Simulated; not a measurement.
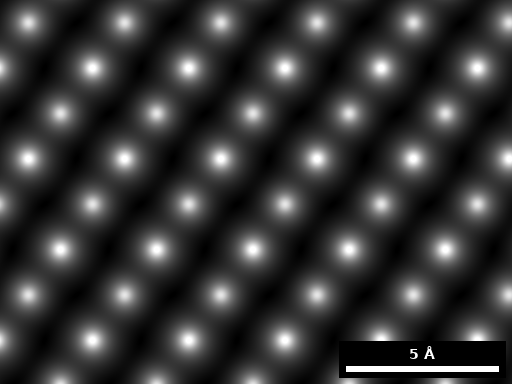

Map of the projected electrostatic potential of ScS (Fm-3m, No. 225) along [110]. Computed as the sum of neutral-atom potentials (tabulated electron scattering factors, B = 0.3 Å²) projected along the beam and smoothed by 0.25 Å; brighter is more positive. The display is stretched by a gamma of 0.6; percentages refer to the linear signal. Model: the input geometry of a calculation.

Question: Interpret the image.

Answer: The columns repeat on a centred rectangular net of 3.67 × 5.18 Å (plane group c2mm). The brightest columns hold 1 Sc per repeat; in falling brightness follow 1 S (about 80 %). Brightness is counted from the darkest point of the image. The closest visible columns (Sc and S) are 1.83 Å apart in projection. Along the beam the structure repeats every 3.67 Å (by the cell; the image doesn't show it).

```tsv
column	atoms along the beam per repeat	peak brightness
Sc	1 Sc	100 %
S	1 S	80 %
```

Question: What mean inner potential do neutral atoms give for this crystal?

Answer: About 20 V (the sum of the forward scattering factors over the cell volume; bonding usually lowers the true value).

The PBEsol single point behind this (2 atoms in its input) took 0.98 s (wall time) on 4 threads (processor not recorded). Launch command: `dft run input.yaml --threads 4 --pin off --max-ram 4096MiB --backend cpu --events-out ev --progress --plain --runs-dir out`. The program was a development build.
